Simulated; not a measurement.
System: Pd, space group Im-3m (No. 229).

Structure:
```xyz
2
Lattice="3.1588 0.0000 0.0000 0.0000 3.1588 0.0000 0.0000 0.0000 3.1588" Properties=species:S:1:pos:R:3 pbc="T T T"
Pd    0.0000    0.0000    0.0000
Pd    1.5794    1.5794    1.5794
```

Input of one of the runs behind the figure:
```
crystal:
  lattice:
    - [3.116099349, 0.0, 0.0]
    - [0.0, 3.116099349, 0.0]
    - [0.0, 0.0, 3.116099349]
  atoms:
    - { symbol: Pd, position: [0.0, 0.0, 0.0], spin: 0.5 }
    - { symbol: Pd, position: [0.5, 0.5, 0.5], spin: -0.5 }
hamiltonian:
  xc: revpbe
  pseudopotentials:
    kind: paw
    paw:
      Pd: "pseudopotentials/Pd.paw"
basis:
  ecutwfc: 420
  fft_grid_basis: typed
kpoints:
  mp_grid: { grid: [11, 11, 11], shift: [0, 0, 0] }
magnetization:
  spin_polarized: true
scf:
  occupations: { method: fermi_dirac, width: 0.05 }
  lower_state_search: "off"
output:
  stress: true
```

Computed with an electronic-structure code: plane-wave DFT, scalar-relativistic PAW made under PBE with cores redone for the functional, no dispersion; the given relaxed cell is scaled uniformly, energy at zero smearing counts from the unscaled cell, pressure at the given Fermi-Dirac smearing is positive in compression. Level: revPBE, spin-polarised. The state reached is without moments.

wave cutoff 420 eV; smearing width 0.05 eV; k mesh 11×11×11.

V(given) is 15.76 Å³/atom.

Describe the result: the energy change per atom and pressure against V/V(given). The V/V(given) takes the values 0.88, 0.92, 0.96, 1.00, 1.04, 1.08, 1.12.

A third-order Birch–Murnaghan fit gives V0 = 15.76 Å³/atom, B0 = 150 GPa and B′ = 5.6. The energy change per atom is 140 meV at V/V(given) 0.88 and 83 meV at 1.12; the lowest computed point is at V/V(given) 1.00 (0 meV). The pressure falls from 27.33 GPa at V/V(given) 0.88 to −12.31 GPa at 1.12, and changes sign near 1.00.

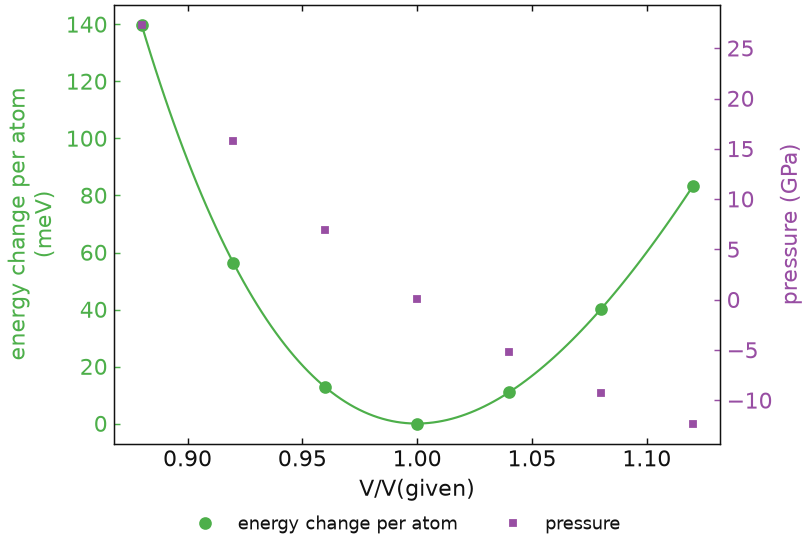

Note: search for a lower magnetic state is off.

Cost: 7 timed runs behind this (revPBE equation of state; inputs of 2 atoms) needed 2.3 to 3.4 s of wall time each (median 2.5 s), on 2 threads of Arm Neoverse V1. The hosts were shared, and the program was a development build.
